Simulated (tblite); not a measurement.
**Single-point calculation, with input and output: GaN**

System: GaN (P6₃/mmc, 4 atoms in the cell).
Method: with the settings of its input (tblite 0.8.0).

The structure was built on a prototype by a generator. The geometry comes from this level: r2SCAN. It belongs to a series of runs on one base structure; here: mixer-damping = 0.7.

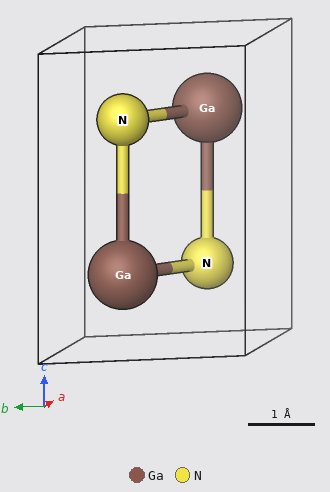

**Figure 1.** The structure (ball-and-stick view of the cell of the calculation, seen at an oblique angle).

**Results in brief**

```tsv
quantity	value
outcome	converged
space group (tolerance 0.01 Å)	P6₃/mmc (194)
electrons treated	16
total energy	−227.7390 eV
band gap	1.09 eV
pressure	−6.30 GPa
hardware	1 thread of Arm Neoverse V2, 24 GiB of memory available, shared host
wall time	8.4 s
peak memory	0.12 GiB
```

**Remarks**

Settings chosen away from the usual ones: mixer-damping = 0.7.

**Input file**
```python
import json
from ase import Atoms
from ase.build import make_supercell
from ase.units import Bohr, GPa, Hartree
from tblite.interface import Calculator

atoms = Atoms(['Ga', 'Ga', 'N', 'N'],
              cell=[[3.30003478, 0.0, 0.0], [-1.65001739, 2.85791395, 0.0], [0.0, 0.0, 4.75587483]],
              scaled_positions=[[0.333333333, 0.666666667, 0.25], [0.666666667, 0.333333333, 0.75], [0.666666667, 0.333333333, 0.25], [0.333333333, 0.666666667, 0.75]],
              pbc=True)
cluster = make_supercell(atoms, [[3, 0, 0], [0, 3, 0], [0, 0, 2]])
calc = Calculator('GFN2-xTB', cluster.numbers, cluster.positions / Bohr, lattice=cluster.cell[:] / Bohr, periodic=cluster.pbc)
calc.set('temperature', 0.02 / Hartree)
calc.set('max-iter', 150)
calc.set('mixer-damping', 0.7)
res = calc.singlepoint()
levels = res.get('orbital-energies') * Hartree
nv = round(res.get('orbital-occupations').sum() / 2)
cells = len(cluster) // len(atoms)
out = {'energy_per_cell': res.get('energy') * Hartree / cells, 'homo': levels[nv - 1], 'lumo': levels[nv],
       'stress': (-res.get('virial') * Hartree / cluster.get_volume() / GPa).tolist(), 'charges': res.get('charges')[:len(atoms)].tolist(), 'electrons': 2 * nv / cells}
json.dump(out, open('results.json', 'w'))
for key, value in out.items():
    print(key, value)
```

Command:
```bash
python run.py
```

**The program's output**
```
------------------------------------------------------------
  cycle        total energy    energy error   density error
------------------------------------------------------------
      1     -138.9553478746  -1.3962252E+02   3.8815010E-01
      2     -92.18496816269   4.6770380E+01   7.0701368E-01
      3     -137.2672027969  -4.5082235E+01   4.3680322E-01
      4     -148.2517356567  -1.0984533E+01   1.7053538E-01
      5     -150.5245743001  -2.2728386E+00   3.5567769E-02
      6     -150.5766521862  -5.2077886E-02   3.4881062E-02
      7     -150.6234823302  -4.6830144E-02   2.0503429E-02
      8     -150.6430018930  -1.9519563E-02   6.3359124E-03
      9     -150.6461092758  -3.1073827E-03   2.4523090E-03
     10     -150.6463637142  -2.5443846E-04   2.4257927E-03
     11     -150.6465230424  -1.5932820E-04   1.0692246E-03
     12     -150.6465719414  -4.8898987E-05   4.6257163E-04
     13     -150.6465836299  -1.1688481E-05   2.5244576E-05
     14     -150.6465836804  -5.0520640E-08   1.0294043E-05
------------------------------------------------------------

 total:                                   7.959 sec
energy_per_cell -227.7390189877666
homo -10.72734307644201
lumo -9.635520370888035
stress [[-3.8769007846137282, -1.3622902546575453e-05, 1.0778360658683595e-07], [-1.3622902547304383e-05, -3.876916255398421, -6.22283277973612e-08], [1.0778360662445558e-07, -6.222832774678415e-08, -11.144638269068194]]
charges [0.35039490955671615, 0.3503900673304287, -0.3503870188504494, -0.3503856748078711]
electrons 16.0
```
